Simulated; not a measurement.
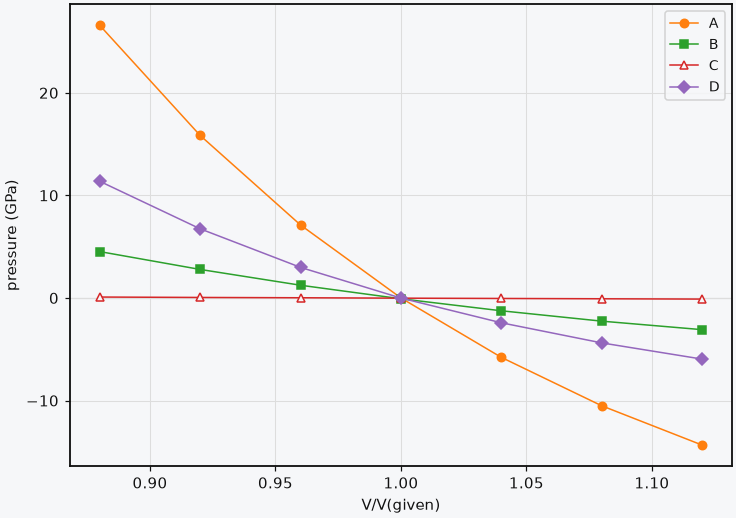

The plot gives the computed pressure against V/V(given), with one curve for each element, for K, Mn, Nb and Ti (all in space group Fd-3m (No. 227)). The labels are replaced by letters.

How it was computed, with an electronic-structure code: plane-wave DFT, scalar-relativistic PAW made under PBE with cores redone for the functional, no dispersion; the given relaxed cell is scaled uniformly, energy at zero smearing counts from the unscaled cell, pressure at the given Fermi-Dirac smearing is positive in compression. Level: r2SCAN, no spin polarisation.

- wave cutoff: 500 eV
- smearing width: 0.1 eV

Question: Which letter stands for which compound?

Answer: A: Mn; B: Ti; C: K; D: Nb.

Keep in mind: held non-magnetic: a magnetic state may lie lower (Mn).

Time and hardware: 28 timed runs behind this (r2SCAN equation of state) took 7.2 to 21 s of wall time each (median 10 s), on one thread of Intel Xeon Platinum 8259CL (Skylake/Cascade Lake). Shared hosts; development build.
